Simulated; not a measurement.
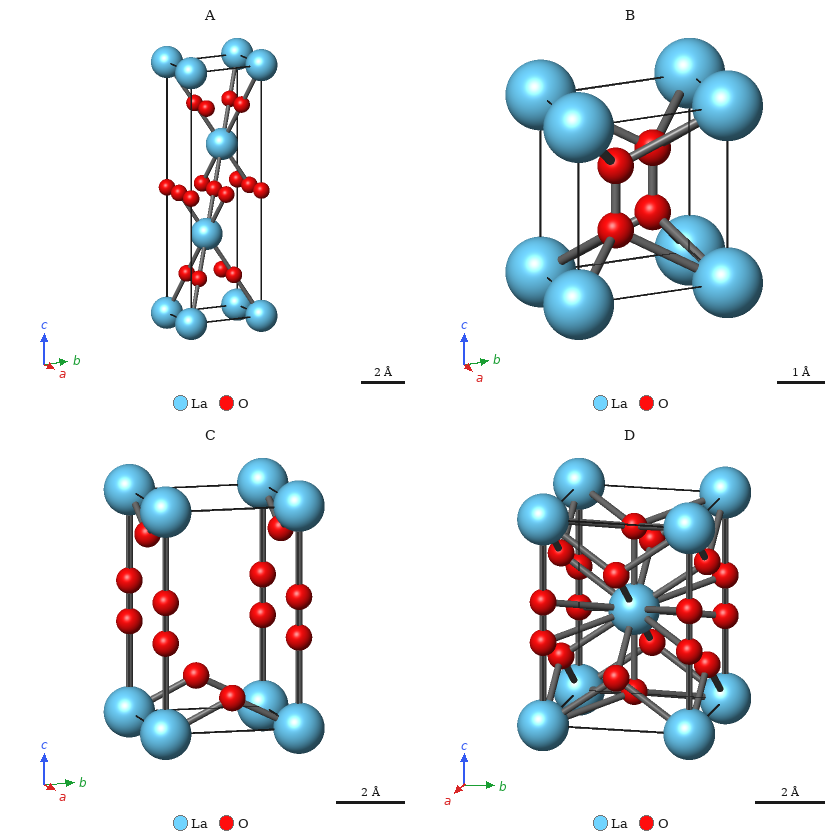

Four structures of LaO$_{4}$, each relaxed to rest (conventional cells in solid outline, small ones repeated, each panel with its own scale). Method: DFT PBE, scalar-relativistic, plane waves, PAW, without spin polarisation.

### Give the type and space group of each panel.

A: 15 atoms a cell on a rhombohedral (trigonal R) lattice, R-3m; B: 5 atoms a cell on a primitive hexagonal lattice, P6/mmm; C: 5 atoms a cell on a primitive tetragonal lattice, P-4m2; D: 10 atoms a cell on a body-centred tetragonal lattice, I4/mmm.

### Which of these is lowest in energy, and how far above it do the others lie?

B, then D (+99 meV/atom), C (+159 meV/atom) and A (+840 meV/atom), energies at zero smearing.

### Collect the results in a table.

| panel | structure | E − E(lowest) (meV/atom) | volume (Å³/atom) | gap (eV) |
| --- | --- | --- | --- | --- |
| B | P6/mmm | 0 | 11.9 | metal |
| D | I4/mmm | 99 | 12.0 | metal |
| C | P-4m2 | 159 | 22.1 | metal |
| A | R-3m | 840 | 14.7 | metal |

Some of these may be structure types tried for this composition rather than known phases, and the most stable form need not be among them. Gaps are taken on the k-mesh, the band path or extra points of each run.

Run times: 4 timed runs behind this (PBE cell relaxation; inputs of 5 atoms) took 45 s to 1.8 min of wall time each, on one thread of AMD EPYC 7R43 (Zen 3). Launch command: `dft run input.yaml --threads 1 --pin off --max-ram 2560MiB --backend cpu --events-out ev --progress --plain --runs-dir out`. The hosts were shared with other jobs. The program was a development build.
